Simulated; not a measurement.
```xyz
5
Lattice="3.9716 0.0000 0.0000 0.0000 3.9716 0.0000 0.0000 0.0000 3.9716" Properties=species:S:1:pos:R:3 pbc="T T T"
La    0.0000    0.0000    0.0000
Ti    1.9858    1.9858    1.9858
O     0.0000    1.9858    1.9858
O     1.9858    1.9858    0.0000
O     1.9858    0.0000    1.9858
```

Space group Pm-3m; a generated structure, not necessarily the stable one; built by placing these elements on a known structure type; computed pressure about −2 GPa in this cell.

Theory: Kohn-Sham DFT of a periodic cell, PBE, built-in PAW.

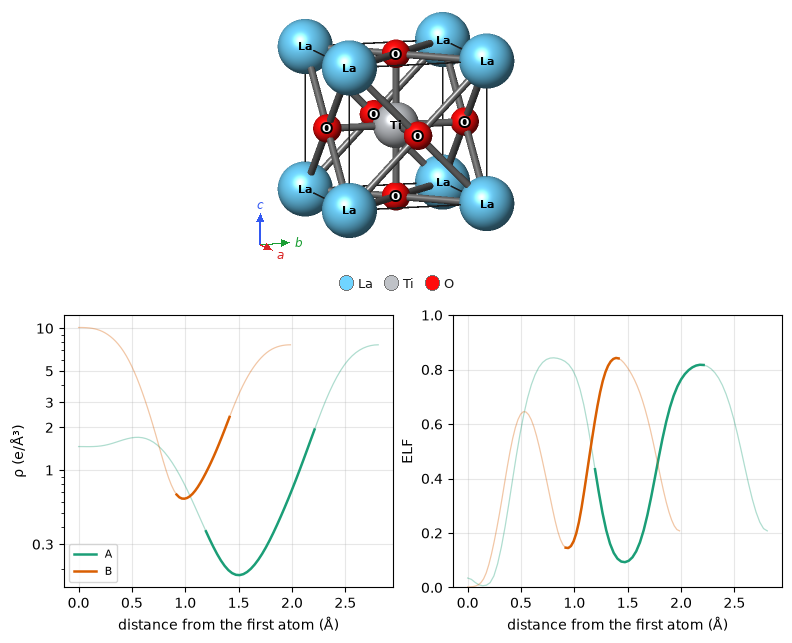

LaTiO$_{3}$. Valence charge density (pseudo) and ELF along straight lines between neighbouring atoms. Thin, pale parts lie inside the atomic spheres. The structure is drawn too.

The density is the valence pseudo-density of a PAW calculation; it isn't the true density close to the nuclei.

Which curve belongs to which contact (La–O and Ti–O)? The first atom named is at distance zero.

Curve A: La–O (2.81 Å): ρ at the midpoint is about 0.2 e/Å³; the ELF is about 0.10 at the midpoint; no shared electron pair shows on this line. Curve B: Ti–O (1.99 Å): ρ is about 0.63 e/Å³ halfway; the ELF peaks at about 0.85 in the valence shell of O, 0.6 Å from its nucleus, and is about 0.15 at the midpoint (no localised pair shows between them).

The PBE single point behind this (5 atoms in its input) took 1.2 s of wall time on 2 threads of Intel Xeon 6975P-C (Granite Rapids), with a peak memory of 0.41 GiB. Launch command: `dft run input.yaml --threads 2 --pin off --max-ram 5120MiB --backend cpu --events-out ev --progress --plain --runs-dir out`. The host was shared, and the program was a development build.
